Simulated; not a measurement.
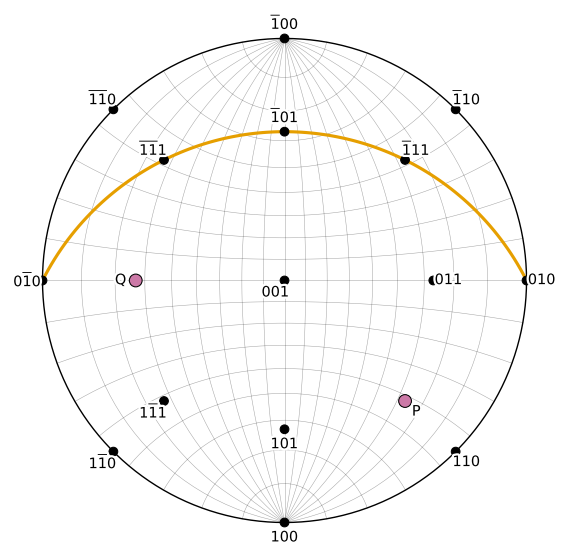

Crystal: ZnGeAs₂, coordinates from a relaxation with the program, DFT, PBE, plane waves, PAW; the starting structure was generated, so it need not be a known form of this composition. Stereographic projection of plane normals (upper hemisphere) centred on (0 0 1). Geometry calculated from the standardised cell; symmetry tolerance 0.002 Å.

a = 5.747 Å, b = 5.747 Å, c = 11.360 Å, α = 90.00°, β = 90.00°, γ = 90.00°.

Index the poles marked P, Q.

Answer. P is (1 1 1), 70.3° from the centre; Q is (0 −1 1), 63.2° from the centre.

Which zone does the coloured great circle trace?

Answer. The zone [1 0 1]: its poles satisfy h + l = 0.

What is the angle between the normals of (−1 1 0) and (1 0 1), and what are their d_hkl = 1/|g|?

Answer. 129.1°; d = 4.064 Å and 5.128 Å.
